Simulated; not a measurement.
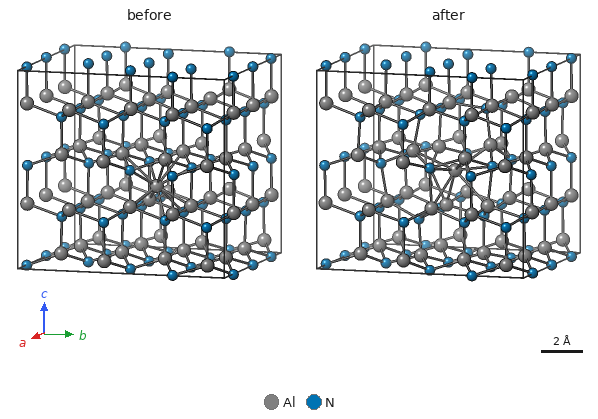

The structure of a defect cell of composition Al$_{49}$N$_{48}$ (cell charge −1) before (left) and after (right) a relaxation, at one scale.

Style: ball-and-stick. Shown: the cell of the calculation (origin shifted), slightly off an axis.

Theory: DFT, PBEsol, PAW, plane waves. Set-up: plane-wave cutoff 420 eV; k-point mesh 1 × 1 × 1; mesh shifted by (0.25, 0.25, 0.25); no spin polarisation; atoms relaxed in a fixed cell; force threshold 0.03 eV/Å; at most 80 steps.

Question: Describe what moved and what it gained.

Answer: The largest move is that of an N atom, 0.98 Å roughly along [1 −3 −1]. By element the largest moves are N 0.98 Å, Al 0.85 Å. The cell doesn't change. Some distances before and after: Al–N 1.862 → 3.321 Å, Al–N 2.353 → 3.285 Å, Al–N 2.318 → 3.050 Å, Al–N 2.330 → 2.935 Å. Near contacts open, among them: Al–N (1.86 → 3.32 Å). Bond angles that change, for instance: Al–N–Al 170.1° → 117.1°, Al–Al–N 169.9° → 137.0°, Al–Al–N 129.4° → 103.8°. After 17 geometry steps the energy has fallen by 7.567 eV per cell of the calculation. The largest force component goes from 8.1 to 0.021 eV/Å. Cost: 16 s on 1 × NVIDIA GB200 with 8 threads of Arm Neoverse-V2, peak memory 1.9 GiB.

Limits of the set-up: the cell is charged, on a uniform background, and energies carry no finite-size correction.
